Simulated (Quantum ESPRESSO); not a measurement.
## CoO: single-point calculation (part 3 of 3)

The same run, continued: CoO (P-6m2, 4 atoms in the cell); Kohn-Sham DFT of a periodic cell, revPBE, DFT+U, SPMS 1.0 PBE, spin-polarised (Quantum ESPRESSO 7.5); cutoff 1197.3 eV, 4×3×5 k-mesh, Gaussian smearing of 0.05 eV, collinear spins. The structure was built on a prototype by a generator; it need not be a known phase.

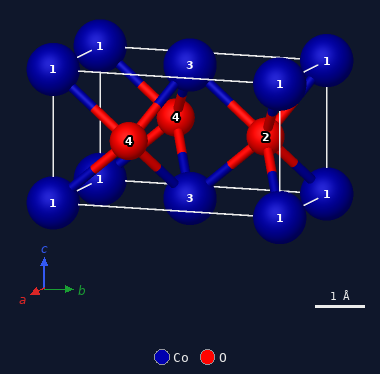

Figure 1. The input geometry (ball-and-stick view of the cell of the calculation, seen slightly off an axis; atoms are numbered from 1 in the order of the input). An atom can appear more than once, as a periodic image.

Input file
```
&CONTROL
  calculation = 'scf'
  prefix = 'pwscf'
  outdir = './tmp'
  pseudo_dir = './pseudo'
  tprnfor = .true.
  tstress = .true.
  disk_io = 'nowf'
/
&SYSTEM
  ibrav = 0
  nat = 4
  ntyp = 4
  ecutwfc = 88
  nbnd = 35
  input_dft = 'revpbe'
  occupations = 'smearing'
  smearing = 'gaussian'
  degauss = 0.00367493
  nspin = 2
  starting_magnetization(1) = 0.1765
  starting_magnetization(2) = 0
  starting_magnetization(3) = -0.1765
  starting_magnetization(4) = -0
/
&ELECTRONS
  conv_thr = 1.6d-07
  electron_maxstep = 100
  mixing_beta = 0.7
  mixing_ndim = 20
/
ATOMIC_SPECIES
Co1   58.9332 27_Co_17_1.6_2.2_pbe_n_v1.0.upf
O1    15.9990 08_O_6_1.2_1.4_pbe_n_v1.0.upf
Co2   58.9332 27_Co_17_1.6_2.2_pbe_n_v1.0.upf
O2    15.9990 08_O_6_1.2_1.4_pbe_n_v1.0.upf
CELL_PARAMETERS angstrom
  -1.4281496200   -2.4736276900    0.0000000000
  -4.2844488400    2.4736276900    0.0000000000
   0.0000000000    0.0000000000   -2.7876065300
ATOMIC_POSITIONS crystal
Co1    0.0000000000    0.0000000000    0.0000000000
O1     0.5000000000    0.8333333333    0.5000000000
Co2    0.5000000000    0.5000000000    0.0000000000
O2     0.0000000000    0.3333333333    0.5000000000
K_POINTS automatic
4 3 5 0 0 0
HUBBARD {ortho-atomic}
U Co1-3d 2.0
U Co2-3d 2.0
```

Command:
```bash
OMP_NUM_THREADS=1 mpirun -n 2 pw.x -nk 2 -in pw.in > pw.out
```

Summary

- outcome: converged
- space group (tolerance 0.01 Å): P-6m2 (187)
- electrons treated: 46
- free energy: −8607.1426 eV
- Fermi energy: 14.641 eV
- gap on the k-point mesh: 0.65 eV
- net moment of the cell: 0.00 μB
- integrated absolute moment: 5.48 μB
- pressure: 3.14 GPa
- largest force (length of the vector): 0.183 eV/Å
- hardware: 2 threads of Arm Neoverse V1, 24 GiB of memory available, shared host
- wall time: 55 s (CPU time 1.8 min)
- peak memory: 0.34 GiB

Remarks

Further notes kept with the run: potentials made for another functional. Points of doubt noted for this run: coarse mesh; potentials made for another functional.
